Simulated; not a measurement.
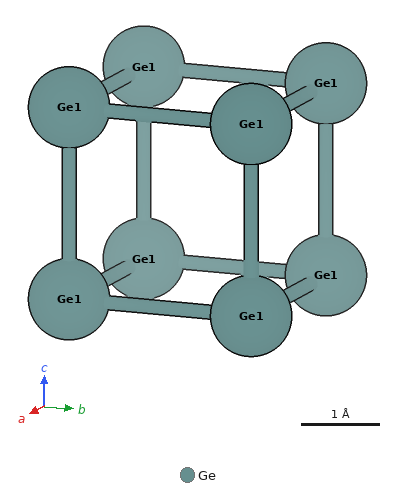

**Figure 1.** The input geometry (ball-and-stick view of the cell of the calculation, seen slightly off an axis; atoms are numbered from 1 in the order of the input). Near neighbours in the crystal (not all of them lie inside the picture): Ge has 6 Ge at 2.53 Å.

# Geometry relaxation, with input and output: Ge

- system: Ge (Pm-3m, 1 atom in the cell)
- method: DFT, PBE, PAW with the program's default frozen-core files, scalar-relativistic, no spin polarisation

The structure was built on a prototype by a generator; it need not be a known phase. Its volume is 0.84 times that of the source entry. It belongs to a series of runs on one base structure; here: sc relaxed under pressure, PAW files. Figures and captions count atoms from 1; the log counts them from 0 in places.

### Input
```yaml
crystal:
  lattice:
    - [2.5278687061, 0.0, 0.0]
    - [0.0, 2.5278687061, 0.0]
    - [0.0, 0.0, 2.5278687061]
  atoms:
    - { symbol: Ge, position: [0.0, 0.0, 0.0] }
kpoints:
  mp_grid: { grid: [15, 15, 15] }
scf:
  occupations: { method: fermi_dirac, width: 0.05 }
hamiltonian:
  xc: pbe
  pseudopotentials: { kind: paw }
output:
  forces: true
  stress: true
  eigenvalues: true
  write_density: true
  write_potential: true
  elf: true
  volumetric_format: npy
relax:
  f_tol: 0.005
  max_steps: 40
  cell: { p_target: 24.0, stress_tol: 0.03 }
```

Launch command:
```bash
dft run input.yaml --threads 2 --pin off --max-ram 5120MiB --backend cpu --events-out ev --progress --plain --runs-dir out
```

### Output
```
Engine: dft, x86_64-unknown-linux-gnu
Pseudopotentials: kind: paw
Pseudopotential: Ge, paw, valence charge 14, recommended cutoff 420 eV (normal), Ge.paw
Functional definition: PBE
  parameter kappa = 0.804
  parameter beta = 0.06672455060314922
  exchange = pbe_x(kappa = kappa, mu = beta*pi^2/3)
  correlation = pbe_c(beta = beta)
Crystal: 1 atoms, lattice volume = 16.153 Å³
Basis set: ecut = 420 eV, 305 PW (Γ), exchange–correlation on 36×36×36 points (8 copies of the dense FFT grid, shifted against one another)
Bands: 11, of which v1, the nominal top of the filled ones, is band 7 counted from 1 (6 counted from 0)
Symmetry: 48 space group operations
Space group: Pm-3m (ITA 221), of the structure as read, at distance tolerance 2.5e-5 Å
k-points: 120 of 3375
Non-local potential: Ge, projectors of the file, l = 0: 2, l = 1: 2, l = 2: 3, l = 3: 1
PAW form: soft (Blöchl's): semilocal exchange-correlation on the pseudo side does not see the compensation charge
PAW one-centre angular grid: Ge, 590 points (default); XC on 64 Gauss nodes
Initial density: superposition of atomic densities (neutral atoms: chi_scale 0, normalization atom), corrected by the library's trained network
Initial wavefunctions: pseudopotential atomic-orbital guess
Functional: x = pbe(κ = 0.804, μ = 0.2195149727645171), c = pbe(β = 0.06672455060314922)
SCF iter   1: F=—  HF=-4294.520033 eV  |F-HF|=—  |Δ(HF+E_count)|=         —  Δρ=1.32e-3  dr2=1.96e-4  ethr=1.77e-3  ⟨swp⟩=5.3  Hψ=7407  notcnv=0
preconditioner: auto → none  [metal: Δε(μ)=0.023 eV  Ē_g=28.554 eV  σ=0.050 eV  W_gap=0.11  n_scr=6 (ndim 8)  ℏωp=34.6 eV  f_vac=0.000  D(μ)=0.35/eV (n_scr^D=0)  sad-step TF]
SCF iter   2: F=—  HF=-4294.519987 eV  |F-HF|=—  |Δ(HF+E_count)|=   4.56e-5  Δρ=1.05e-3  dr2=1.25e-4  ethr=1.40e-6  ⟨swp⟩=2.3  Hψ=3041  notcnv=0
SCF iter   3: F=—  HF=-4294.520061 eV  |F-HF|=—  |Δ(HF+E_count)|=   7.33e-5  Δρ=3.39e-4  dr2=1.12e-5  ethr=8.93e-7  ⟨swp⟩=2.0  Hψ=2134  notcnv=0
SCF iter   4: F=—  HF=-4294.520089 eV  |F-HF|=—  |Δ(HF+E_count)|=   2.82e-5  Δρ=2.00e-4  dr2=2.61e-6  ethr=7.96e-8  ⟨swp⟩=2.0  Hψ=2125  notcnv=0
SCF iter   5: F=—  HF=-4294.520087 eV  |F-HF|=—  |Δ(HF+E_count)|=   2.16e-6  Δρ=7.79e-5  dr2=3.56e-7  ethr=1.87e-8  ⟨swp⟩=2.0  Hψ=1904  notcnv=0
SCF iter   6: F=-4294.520087 eV  HF=-4294.520087 eV  |F-HF|=6.29e-9  |Δ(HF+E_count)|=   2.47e-7  Δρ=6.78e-6  dr2=2.58e-9  ethr=7.14e-10  ⟨swp⟩=8.1  Hψ=8448  notcnv=0
SCF 1 converged in 6 iterations: F = -4294.520087 eV  dr2 = 2.58e-9
  greatest PAW one-centre occupation: 0.998 electrons in one spin orbital (limit 2), on the Ge atom at site 0 (counted from 0), in its partial waves of l = 2
relax step   1: F+E_penalty+E_count = -4294.52008650 eV  Δ(F+E_penalty+E_count) = +0.000e0 eV  max|allowed force component| = 0.000e0 eV/Å  Δτ_max = 0.0000 Å  P = +22.711 GPa  Ω = 16.153 Å³  (6 SCF iters, dr2 threshold 1.00e-7 eV, accepted)
Crystal: 1 atoms, lattice volume = 15.995 Å³
Initial density: handed on by an earlier stage of this run
Initial wavefunctions: those handed on with the density
iter 1 solved again at ethr=8.01e-8 eV; its pass at ethr=3.10e-3 eV (dr2=1.12e-5 eV) is discarded
SCF iter   1: F=—  HF=-4294.496761 eV  |F-HF|=—  |Δ(HF+E_count)|=         —  Δρ=3.44e-4  dr2=1.17e-5  ethr=8.01e-8  ⟨swp⟩=2.0  Hψ=9822  notcnv=0
preconditioner: auto → none  [metal: Δε(μ)=0.006 eV  Ē_g=28.634 eV  σ=0.050 eV  W_gap=0.03  n_scr=6 (ndim 8)  ℏωp=34.7 eV  f_vac=0.000  D(μ)=0.33/eV (n_scr^D=0)]
SCF iter   2: F=—  HF=-4294.496798 eV  |F-HF|=—  |Δ(HF+E_count)|=   3.74e-5  Δρ=1.81e-4  dr2=3.19e-6  ethr=8.01e-8  ⟨swp⟩=1.0  Hψ=1320  notcnv=0
SCF iter   3: F=-4294.496801 eV  HF=-4294.496801 eV  |F-HF|=1.26e-8  |Δ(HF+E_count)|=   2.68e-6  Δρ=3.75e-6  dr2=2.01e-9  ethr=7.14e-10  ⟨swp⟩=5.8  Hψ=7314  notcnv=0
SCF 2 converged in 3 iterations: F = -4294.496801 eV  dr2 = 2.01e-9
relax step   2: F+E_penalty+E_count = -4294.49680090 eV  Δ(F+E_penalty+E_count) = +2.329e-2 eV  max|allowed force component| = 0.000e0 eV/Å  Δτ_max = 0.0000 Å  P = +24.359 GPa  Ω = 15.995 Å³  energy of the carried Pulay correction = +4.427e-5 eV  (3 SCF iters, dr2 threshold 1.00e-7 eV, accepted)
Crystal: 1 atoms, lattice volume = 16.029 Å³
iter 1 solved again at ethr=4.06e-9 eV; its pass at ethr=3.10e-3 eV (dr2=5.68e-7 eV) is discarded
SCF iter   1: F=—  HF=-4294.501937 eV  |F-HF|=—  |Δ(HF+E_count)|=         —  Δρ=7.59e-5  dr2=5.80e-7  ethr=4.06e-9  ⟨swp⟩=2.0  Hψ=9829  notcnv=0
preconditioner: auto → none  [metal: Δε(μ)=0.009 eV  Ē_g=28.621 eV  σ=0.050 eV  W_gap=0.05  n_scr=6 (ndim 8)  ℏωp=34.7 eV  f_vac=0.000  D(μ)=0.34/eV (n_scr^D=0)]
SCF iter   2: F=—  HF=-4294.501968 eV  |F-HF|=—  |Δ(HF+E_count)|=   3.16e-5  Δρ=3.90e-5  dr2=1.56e-7  ethr=4.06e-9  ⟨swp⟩=1.0  Hψ=1320  notcnv=0
SCF iter   3: F=-4294.501968 eV  HF=-4294.501968 eV  |F-HF|=6.43e-9  |Δ(HF+E_count)|=   1.26e-7  Δρ=5.83e-6  dr2=2.20e-9  ethr=7.14e-10  ⟨swp⟩=7.9  Hψ=7662  notcnv=0
SCF 3 converged in 3 iterations: F = -4294.501968 eV  dr2 = 2.20e-9
relax step   3: F+E_penalty+E_count = -4294.50196831 eV  Δ(F+E_penalty+E_count) = -5.167e-3 eV  max|allowed force component| = 0.000e0 eV/Å  Δτ_max = 0.0000 Å  P = +23.996 GPa  Ω = 16.029 Å³  energy of the carried Pulay correction = +3.467e-5 eV  (3 SCF iters, dr2 threshold 1.00e-7 eV, accepted)
Initial wavefunctions: pseudopotential atomic-orbital guess (no wavefunctions were taken with the density)
iter 1 solved again at ethr=4.11e-8 eV; its pass at ethr=3.10e-3 eV (dr2=5.75e-6 eV) is discarded
SCF iter   1: F=—  HF=-4294.501901 eV  |F-HF|=—  |Δ(HF+E_count)|=         —  Δρ=9.65e-6  dr2=5.40e-9  ethr=4.11e-8  ⟨swp⟩=3.0  Hψ=10661  notcnv=0
preconditioner: auto → none  [metal: Δε(μ)=0.010 eV  Ē_g=28.620 eV  σ=0.050 eV  W_gap=0.05  n_scr=6 (ndim 8)  ℏωp=34.7 eV  f_vac=0.000  D(μ)=0.34/eV (n_scr^D=0)]
SCF iter   2: F=—  HF=-4294.501933 eV  |F-HF|=—  |Δ(HF+E_count)|=   3.25e-5  Δρ=4.24e-6  dr2=9.16e-10  ethr=3.85e-11  ⟨swp⟩=2.0  Hψ=2142  notcnv=0
SCF iter   3: F=—  HF=-4294.501933 eV  |F-HF|=—  |Δ(HF+E_count)|=   1.61e-9  Δρ=1.76e-6  dr2=1.75e-10  ethr=6.54e-12  ⟨swp⟩=2.0  Hψ=2151  notcnv=0
SCF iter   4: F=—  HF=-4294.501933 eV  |F-HF|=—  |Δ(HF+E_count)|=  3.28e-10  Δρ=3.54e-7  dr2=6.42e-12  ethr=1.25e-12  ⟨swp⟩=2.0  Hψ=2151  notcnv=0
SCF iter   5: F=-4294.501933 eV  HF=-4294.501933 eV  |F-HF|=1.82e-12  |Δ(HF+E_count)|=  5.46e-12  Δρ=1.51e-7  dr2=1.11e-12  ethr=1.00e-12  ⟨swp⟩=4.0  Hψ=4303  notcnv=0
SCF 4 converged in 5 iterations: F = -4294.501933 eV  dr2 = 1.11e-12
relax step   4: F+E_penalty+E_count = -4294.50193310 eV  Δ(F+E_penalty+E_count) = +3.521e-5 eV  max|allowed force component| = 0.000e0 eV/Å  Δτ_max = 0.0000 Å  P = +23.995 GPa  Ω = 16.029 Å³  stress off target by 4.72e-3 GPa  SCF on the basis re-selected at this cell (its energy is not comparable with the rows above)  (5 SCF iters)
```

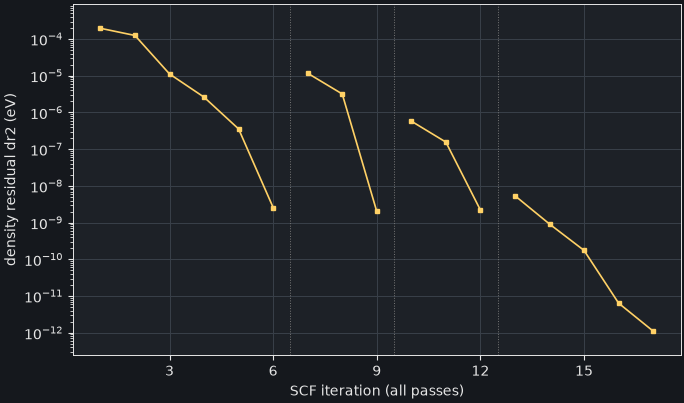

**Figure 2.** Convergence of the self-consistent field: density residual dr2 against the SCF iteration. The dotted lines part the SCF passes of the relaxation: geometry steps, rejected trials and re-solves on a re-selected basis. The passes take 6, 3, 3 and 5 iterations.

```
basis re-selected at this cell: Δ(F+E_penalty+E_count) = +3.521e-5 eV, ΔP = -0.001 GPa vs the last step (what re-selecting the basis moved, of the pressure what is left beyond the Pulay correction that the steps carried, after the strain that the cell walked since its last selection, with what the two solves' SCF thresholds leave and, on support functions, any second-order correction that the steps lacked; it is no measure of the basis error at this ecutwfc). This SCF's stress stands 4.72e-3 GPa from its target on what of the cell is left free (relax.cell.stress_tol is 3.00e-2 GPa) and its largest allowed force component is 0.00e0 eV/Å (relax.f_tol is 5.00e-3 eV/Å): within both
SCF converged after 5 iterations
Free energy (F): -4294.501933 eV
Harris-Foulkes:  -4294.501933 eV  (|F-HF|=1.82e-12)
Internal energy: -4294.499025 eV  (E = F + TS)
E sigma→0 (E₀):  -4294.500479 eV
Entropy (-TS):   -0.002908 eV (-2.908 meV/atom)
Fermi energy:    13.466876 eV
--- Per-component energies (eV) ---
  E_band       = -81.646905
  E_kinetic    = 114.016532
  E_local      = -2049.101766  (includes V_loc(G=0)·N_el)
  E_nonlocal   = 417.976826
  E_hartree    = 906.374483
  E_xc         = -77.131960
  E_vxc        = -66.688183  (∫ρ·V_xc dr)
  E_paw        = -2018.639373  (= ΣΔE_a)
  E_vpaw       = -310.599551  (= ΣTr[D̂ρ^β])
  E_aug_tail   = 0.000275  (compensation charges beyond the density's cutoff)
  E_ewald      = -1587.994042
  E_smearing   = -0.002908  (= −TS)
  E_closure    = 0.000000  (closes the sum)
  Σ components = -4294.501933   (vs F -4294.501933, Δ=0.00e0)
--- Forces (eV/Å), atoms counted from 1 ---
  atom   1  Ge     0.00000000     0.00000000     0.00000000
  max |Σ_I F_I| component: 1.23e-32 eV/Å
--- Stress (GPa, compression-positive) ---
       23.995281      -0.000000      -0.000000
       -0.000000      23.995281       0.000000
       -0.000000       0.000000      23.995281
  P = ⅓ Tr σ = 23.9953 GPa (239.953 kbar)
--- Band table (eV; the first three rows and the last of 120) ---
  k-point 0: bands = ["-11.4908", "-11.4908", "-11.0441", "-11.0441", "-11.0441", "-1.1896", "21.2844", "21.2844", "21.2844", "24.3008", "24.3008"]
  k-point 1: bands = ["-11.4896", "-11.4764", "-11.0493", "-11.0493", "-11.0437", "-1.0859", "19.6259", "21.3898", "21.3898", "24.3884", "25.6240"]
  k-point 2: bands = ["-11.4861", "-11.4358", "-11.0639", "-11.0639", "-11.0424", "-0.7743", "17.0749", "21.7022", "21.7022", "24.6504", "26.8368"]
  k-point 119: bands = ["-11.3139", "-11.3132", "-11.3132", "-10.9159", "-10.9159", "12.8409", "13.8302", "13.8302", "16.0686", "20.3805", "20.6378"]
--- Relaxed structure (3 steps of the walk, 3 accepted, 1 SCFs on fresh bases) ---
  F+E_penalty+E_count = -4294.50193310 eV   max|allowed force component| = 0.000e0 eV/Å   (the final SCF, on the basis selected at the relaxed cell)
  cell:  # Å, volume = 16.0288 Å³
    - [2.521354312445643, 0.0, -3.209883240645393e-35]
    - [0.0, 2.521354312445643, 0.0]
    - [-3.209883240645393e-35, 0.0, 2.521354312445643]
  atoms:
    - { symbol: Ge, position: [0.0, 0.0, 0.0] }
```

### File rho_z.tsv
```
# z_ang	rho[e/angstrom^3]
# format = dft-planar-average/11
# lattice	2.521354312	0.000000000	-0.000000000
# lattice	0.000000000	2.521354312	0.000000000
# lattice	-0.000000000	0.000000000	2.521354312
# sites	1
# site	32	0.000000000	0.000000000	0.000000000
0.000000	2.969959e0
0.140075	2.477062e0
0.280150	1.522729e0
0.420226	8.225381e-1
0.560301	4.832149e-1
0.700376	3.314151e-1
0.840451	2.532624e-1
0.980527	2.100565e-1
1.120602	1.862331e-1
1.260677	1.786949e-1
1.400752	1.862331e-1
1.540828	2.100565e-1
1.680903	2.532624e-1
1.820978	3.314151e-1
1.961053	4.832149e-1
2.101129	8.225381e-1
2.241204	1.522729e0
2.381279	2.477062e0
```

### File v_z.tsv
```
# z_ang	v_es[eV]	v_tot[eV]
# format = dft-planar-average/11
# xc	pbe
# density_cutoff_ev	1680
# datasets	Ge=:simpson_from_first_knot:soft
# lattice	2.521354312	0.000000000	-0.000000000
# lattice	0.000000000	2.521354312	0.000000000
# lattice	-0.000000000	0.000000000	2.521354312
# sites	1
# site	32	0.000000000	0.000000000	0.000000000
0.000000	-1.558239e0	-1.522594e1
0.140075	-1.072095e0	-1.460315e1
0.280150	3.110221e-1	-1.278891e1
0.420226	2.383508e0	-9.994720e0
0.560301	4.935137e0	-6.533389e0
0.700376	7.793009e0	-2.820391e0
0.840451	1.054779e1	6.424172e-1
0.980527	1.252437e1	3.159099e0
1.120602	1.354423e1	4.450482e0
1.260677	1.386447e1	4.837511e0
1.400752	1.354423e1	4.450482e0
1.540828	1.252437e1	3.159099e0
1.680903	1.054779e1	6.424172e-1
1.820978	7.793009e0	-2.820391e0
1.961053	4.935137e0	-6.533389e0
2.101129	2.383508e0	-9.994720e0
2.241204	3.110221e-1	-1.278891e1
2.381279	-1.072095e0	-1.460315e1
```

### Trajectory as extended XYZ (Å, eV, eV/Å), 4 frames, from step=1 to step=4
```
1
Lattice="2.5279 0.0000 0.0000 0.0000 2.5279 0.0000 0.0000 0.0000 2.5279" Properties=species:S:1:pos:R:3:forces:R:3 step=1 energy=-4294.52009 pressure_GPa=22.71
Ge    0.0000    0.0000    0.0000    0.0000   0.0000   0.0000
1
Lattice="2.5196 0.0000 0.0000 0.0000 2.5196 0.0000 0.0000 0.0000 2.5196" Properties=species:S:1:pos:R:3:forces:R:3 step=2 energy=-4294.49680 pressure_GPa=24.36
Ge    0.0000    0.0000    0.0000    0.0000   0.0000   0.0000
1
Lattice="2.5214 0.0000 0.0000 0.0000 2.5214 0.0000 0.0000 0.0000 2.5214" Properties=species:S:1:pos:R:3:forces:R:3 step=3 energy=-4294.50197 pressure_GPa=24.00
Ge    0.0000    0.0000    0.0000    0.0000   0.0000   0.0000
1
Lattice="2.5214 0.0000 0.0000 0.0000 2.5214 0.0000 0.0000 0.0000 2.5214" Properties=species:S:1:pos:R:3:forces:R:3 step=4 energy=-4294.50193 pressure_GPa=24.00
Ge    0.0000    0.0000    0.0000    0.0000   0.0000   0.0000
```

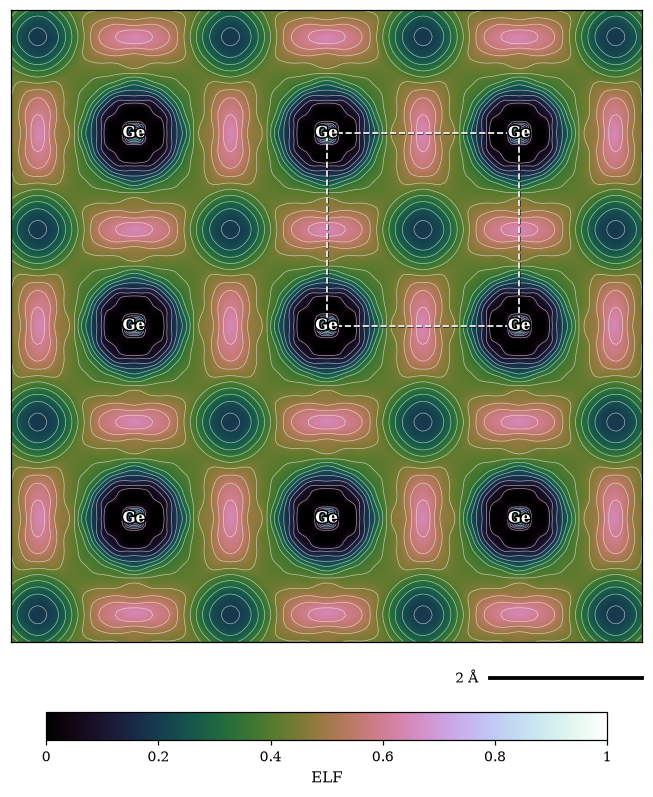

**Figure 3.** Electron localisation function on the (100) plane of the conventional cell. Atoms in the plane: Ge. Ge–Ge (2.52 Å): the ELF peaks at about 0.65 between the atoms. The plotted fields are those of the smooth pseudo-waves, so they aren't physical inside the PAW spheres.

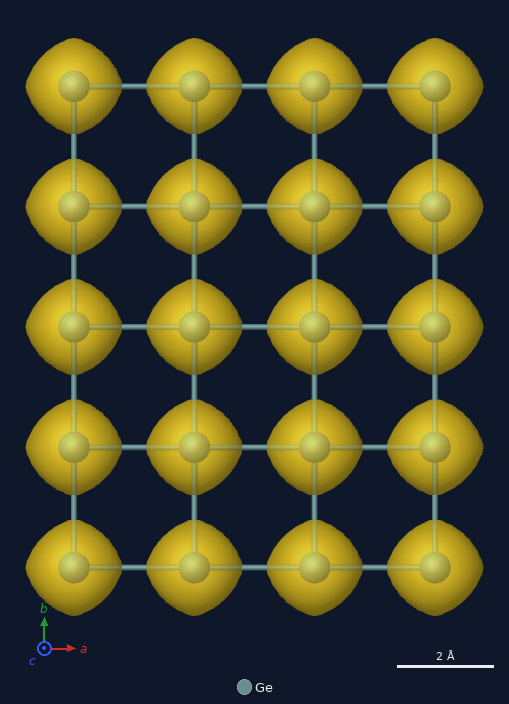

**Figure 4.** Isosurface of the valence pseudo-density at 0.5 e/Å³ (yellow), seen along the c axis. Sticks mark near contacts. The outline is the cell set on symmetry axes. At this value the density breaks into separate islands; it holds about 80 % of the electrons treated as valence (semicore included). It is pinched off along the Ge–Ge (2.52 Å) contacts. On the grid the lowest density along these lines, outside the cores, is 0.4 e/Å³ (Ge–Ge, 2.52 Å).

### Key numbers

```json
{"quantity": "outcome", "value": "converged"}
{"quantity": "space group (tolerance 0.01 Å)", "value": "Pm-3m (221)"}
{"quantity": "electrons treated", "value": "14"}
{"quantity": "free energy", "value": "−4294.5019 eV"}
{"quantity": "Fermi energy", "value": "13.467 eV"}
{"quantity": "pressure", "value": "24.00 GPa"}
{"quantity": "final volume", "value": "16.03 Å³"}
{"quantity": "largest force (length of the vector) at the end", "value": "under 0.001 eV/Å"}
{"quantity": "final cell", "value": "a = 2.521 Å, b = 2.521 Å, c = 2.521 Å, α = 90.00°, β = 90.00°, γ = 90.00°"}
{"quantity": "hardware", "value": "2 threads of Intel Xeon (Granite Rapids), 64 GiB of memory available, shared host"}
{"quantity": "wall time", "value": "1.9 s (CPU time 3.4 s)"}
{"quantity": "peak memory", "value": "0.36 GiB"}
```

### Remarks

The cell was relaxed to the target pressure of the input; what is minimised is then the enthalpy E + pV.
